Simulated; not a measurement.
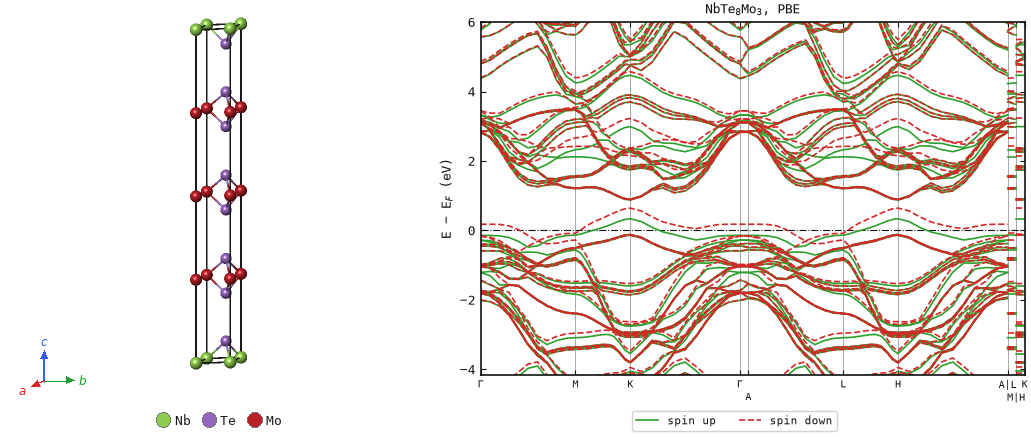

Band structure of NbTe₈Mo₃, space group P-6m2 (No. 187), 12 atoms in the cell, beside the structure. DFT PBE, scalar-relativistic, plane waves, PAW, spin-polarised, 12×12×2 k mesh, 420 eV cutoff, Gaussian smearing of 0.1 eV. Energies are counted from the Fermi level.

A metal: 1 spin-up and 1 spin-down bands cross the Fermi level along this path. At Γ the nearest levels lie 0.14 eV below and 0.18 eV above the Fermi level.

The structure is an invented one, so it need not be a known or stable phase.

Cost: the run behind this (12 atoms in its input, 3 SCF iterations) needed 2.7 min on 4 threads of AMD EPYC 9R45 (Zen 5), with a peak memory of 4.2 GiB. The host was shared, and the program was a development build.
